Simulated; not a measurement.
# Single-point calculation, with input and output: Au

System: Au (Im-3m, 1 atom in the cell).
Method: DFT, PBE, all-electron LAPW, scalar-relativistic, no spin polarisation.

Its volume is 0.88 times that of the source entry. It belongs to a series of runs on one base structure; here: volume scaled by 0.88, LAPW. Figures and captions count atoms from 1; the log counts them from 0 in places.

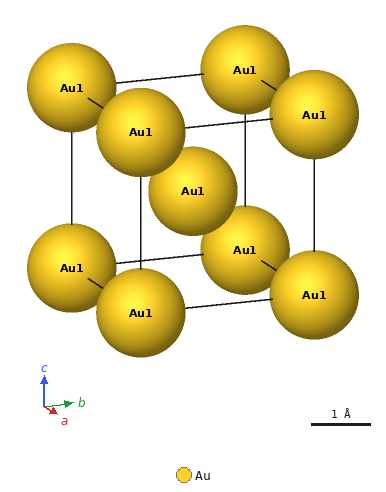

The input geometry (spheres-only view of the cell 2 times as large as that of the calculation, set on its symmetry axes, seen slightly off an axis; atoms are numbered from 1 in the order of the input).

The input:
```yaml
crystal:
  lattice:
    - [-1.5821240661, 1.5821240661, 1.5821240661]
    - [1.5821240661, -1.5821240661, 1.5821240661]
    - [1.5821240661, 1.5821240661, -1.5821240661]
  atoms:
    - { symbol: Au, position: [0.0, 0.0, 0.0] }
kpoints:
  mp_grid: { grid: [16, 16, 16] }
scf:
  occupations: { method: fermi_dirac, width: 0.08 }
hamiltonian:
  xc: pbe
  pseudopotentials: { kind: all_electron, lapw: { basis_error: 0.001 } }
output:
  forces: true
  stress: true
  eigenvalues: true
  populations: true
```

Machine: 1 thread of Intel Xeon @ 2.50GHz (Skylake/Cascade Lake), 64 GiB of memory available, shared host.

Command:
```bash
dft run input.yaml --threads 1 --pin off --max-ram 2048MiB --backend cpu --events-out ev --progress --plain --runs-dir out
```

Output:
```
Au: projections on atomic orbitals take those of the free atom 1s2 2s2 2p6 3s2 3p6 3d10 4s2 4p6 4d10 4f14 5s2 5p6 5d10 6s1, of charge +0.00 (hamiltonian.pseudopotentials.projection_atoms)
LAPW: plane waves up to 8.561 Å⁻¹, error target 1.0e-3 eV per atom; small_component_spin mean_spin; Au in spheres of 1.370 Å, 43 of its electrons in bands, Dirac shells [] (how accurate: hamiltonian.pseudopotentials.lapw.basis_error, Limitations)
Engine: dft, x86_64-unknown-linux-gnu
Pseudopotentials: kind: all_electron
Pseudopotential: Au, LAPW, valence charge 43, lapw/all_electron/scalar/gaussian/Au, Koelling and Harmon's equation, gaussian nucleus
Functional definition: PBE
  parameter kappa = 0.804
  parameter beta = 0.06672455060314922
  exchange = pbe_x(kappa = kappa, mu = beta*pi^2/3)
  correlation = pbe_c(beta = beta)
Crystal: 1 atoms, lattice volume = 15.841 Å³
Basis set: ecut = 279.26546347399517 eV, 177 PW (Γ), exchange–correlation at level 2
Bands: 26, of which v1, the nominal top of the filled ones, is band 22 counted from 1 (21 counted from 0)
Symmetry: 48 space group operations
Space group: Im-3m (ITA 229), of the structure as read, at distance tolerance 2.5e-5 Å
k-points: 145 of 4096
Non-local potential: Au, projectors of the file, none
Initial density: superposition of atomic densities (chi_scale 0.1, normalization cell)
Initial wavefunctions: plane waves of lowest kinetic energy (no species holds an atomic orbital)
Functional: x = pbe(κ = 0.804, μ = 0.2195149727645171), c = pbe(β = 0.06672455060314922)
iter 1 solved again at ethr=1.91e-4 eV; its pass at ethr=1.00e-1 eV (dr2=8.21e-2 eV) is discarded
SCF iter   1: F=—  HF=-517224.974489 eV  |F-HF|=—  |Δ(HF+E_count)|=         —  Δρ=2.91e-2  dr2=8.23e-2  ethr=1.91e-4  ⟨swp⟩=3.0  Hψ=23879  notcnv=0
preconditioner: auto → none  [insulator: Δε(μ)=0.266 eV  Ē_g=16.637 eV  σ=0.080 eV  W_gap=0.66  n_scr=12 (ndim 8)  ℏωp=30.9 eV  f_vac=0.000  D(μ)=0.11/eV (n_scr^D=0)  ε∞_Penn≈4.5]
iter 2 solved again at ethr=1.42e-6 eV; its pass at ethr=1.91e-4 eV (dr2=6.11e-4 eV) is discarded
SCF iter   2: F=—  HF=-517224.741931 eV  |F-HF|=—  |Δ(HF+E_count)|=   2.33e-1  Δρ=2.96e-3  dr2=6.11e-4  ethr=1.42e-6  ⟨swp⟩=2.0  Hψ=19375  notcnv=0
SCF iter   3: F=—  HF=-517224.721158 eV  |F-HF|=—  |Δ(HF+E_count)|=   2.08e-2  Δρ=3.97e-3  dr2=1.36e-3  ethr=1.42e-6  ⟨swp⟩=3.0  Hψ=11501  notcnv=0
SCF iter   4: F=—  HF=-517224.720303 eV  |F-HF|=—  |Δ(HF+E_count)|=   8.56e-4  Δρ=1.39e-3  dr2=1.58e-4  ethr=1.42e-6  ⟨swp⟩=2.0  Hψ=10969  notcnv=0
SCF iter   5: F=—  HF=-517224.720250 eV  |F-HF|=—  |Δ(HF+E_count)|=   5.29e-5  Δρ=2.09e-4  dr2=2.97e-6  ethr=3.68e-7  ⟨swp⟩=2.0  Hψ=10965  notcnv=0
SCF iter   6: F=-517224.720254 eV  HF=-517224.720254 eV  |F-HF|=1.94e-8  |Δ(HF+E_count)|=   3.74e-6  Δρ=1.46e-5  dr2=1.35e-8  ethr=6.90e-9  ⟨swp⟩=2.3  Hψ=11012  notcnv=0
SCF 1 converged in 6 iterations: F = -517224.720254 eV  dr2 = 1.35e-8
SCF converged after 6 iterations
Free energy (F): -517224.720254 eV
Harris-Foulkes:  -517224.720254 eV  (|F-HF|=1.94e-8)
Internal energy: -517224.716896 eV  (E = F + TS)
E sigma→0 (E₀):  -517224.718575 eV
Entropy (-TS):   -0.003358 eV (-3.358 meV/atom)
Fermi energy:    27.684894 eV
--- Per-component energies (eV) ---
  E_band       = -3749.660114
  E_kinetic    = 589526.834206
  E_xc         = -9916.230654
  E_electrostatic = -1096835.320448  (all electrons and nuclei)
  E_smearing   = -0.003358  (= −TS)
  E_closure    = 0.000000  (closes the sum)
  E_atoms      = -517221.663280  (free atoms, spherical and without spin; not in F)
  Σ components = -517224.720254   (vs F -517224.720254, Δ=0.00e0)
  Basis errors (estimates in eV, not in F): energy 3.0e-4 per atom: plane waves 2.5e-4 (1.3e-4 summed), levels above the bands 3.3e-93, relativity 6.5e-8, radial functions 4.6e-5, core shells 7.3e-8; eigenvalues (radial functions only) 8.8e-6; not estimated: angular momenta, meshes, grids; target (lapw.basis_error) 1.0e-3; muffin-tin radii Au 1.370 Å
--- Forces (eV/Å), atoms counted from 1 ---
  atom   1  Au    -0.00000000     0.00000000     0.00000000
  max |Σ_I F_I| component: 1.45e-30 eV/Å
--- Stress (GPa, compression-positive) ---
       25.727019       0.000000      -0.000000
        0.000000      25.727019      -0.000000
       -0.000000      -0.000000      25.727019
  P = ⅓ Tr σ = 25.7270 GPa (257.270 kbar)
--- Band table (eV; the first three rows and the last of 145) ---
  k-point 0: bands = ["-295.3732", "-295.3732", "-295.3732", "-295.3475", "-295.3475", "-78.1256", "-51.1314", "-51.1157", "-51.1157", "-51.1157", "-51.1002", "-51.1002", "-51.1002", "-29.4374", "-29.4374", "-29.4374", "16.9889", "22.3353", "22.3353", "22.3353", "24.5153", "24.5153", "44.0785", "44.0785", "44.0785", "53.3542"]
  k-point 1: bands = ["-295.3732", "-295.3732", "-295.3732", "-295.3475", "-295.3475", "-78.1249", "-51.1314", "-51.1156", "-51.1156", "-51.1156", "-51.1003", "-51.1002", "-51.1002", "-29.4491", "-29.4416", "-29.4373", "17.1439", "22.2819", "22.3387", "22.4503", "24.4492", "24.5191", "44.1247", "44.1325", "44.2876", "51.2080"]
  k-point 2: bands = ["-295.3732", "-295.3732", "-295.3732", "-295.3475", "-295.3475", "-78.1227", "-51.1316", "-51.1156", "-51.1155", "-51.1155", "-51.1004", "-51.1003", "-51.1002", "-29.4823", "-29.4535", "-29.4370", "17.5922", "22.1331", "22.3421", "22.7879", "24.2979", "24.5322", "43.9696", "44.1409", "44.8947", "49.5375"]
  k-point 144: bands = ["-295.3732", "-295.3732", "-295.3732", "-295.3475", "-295.3475", "-78.0899", "-51.1346", "-51.1144", "-51.1144", "-51.1144", "-51.1011", "-51.1011", "-51.1011", "-29.6667", "-29.6667", "-29.6667", "20.0827", "20.0827", "25.8594", "25.8594", "25.8594", "34.0354", "34.0354", "34.0354", "38.3479", "44.4620"]
--- Löwdin populations: 1 site ---
  site symbol       q [e]
     0     Au     78.8286
  spilling = 0.002169 (of n_electrons = 79.000000)
```

File populations.tsv:
```
# site	symbol	l	j	q
# orbitals = lowdin
# n_electrons = 79.000000
# spilling = 0.002169
# projection_atom_Au: 1s2 2s2 2p6 3s2 3p6 3d10 4s2 4p6 4d10 4f14 5s2 5p6 5d10 6s1
0	Au	0_1S	-	2.000000
0	Au	0_2S	-	1.999995
0	Au	0_3S	-	1.999937
0	Au	0_4S	-	1.999379
0	Au	0_5S	-	1.991030
0	Au	0_6S	-	1.107587
0	Au	1_2P	-	6.000000
0	Au	1_3P	-	6.000000
0	Au	1_4P	-	5.999989
0	Au	1_5P	-	5.998746
0	Au	2_3D	-	10.000000
0	Au	2_4D	-	9.999996
0	Au	2_5D	-	9.731982
0	Au	3_4F	-	13.999996
```

Key numbers:

- outcome: converged
- space group (tolerance 0.01 Å): Im-3m (229)
- electrons in bands: 43
- free energy: −517224.7203 eV
- Fermi energy: 27.685 eV
- pressure: 25.73 GPa
- largest force (length of the vector): under 0.001 eV/Å
- wall time: 18 s
- peak memory: 0.42 GiB

Notes:

Spin–orbit coupling is left out, which matters for Au. The cell is under a pressure of 26 GPa at this level, so it is not at its volume of zero pressure.
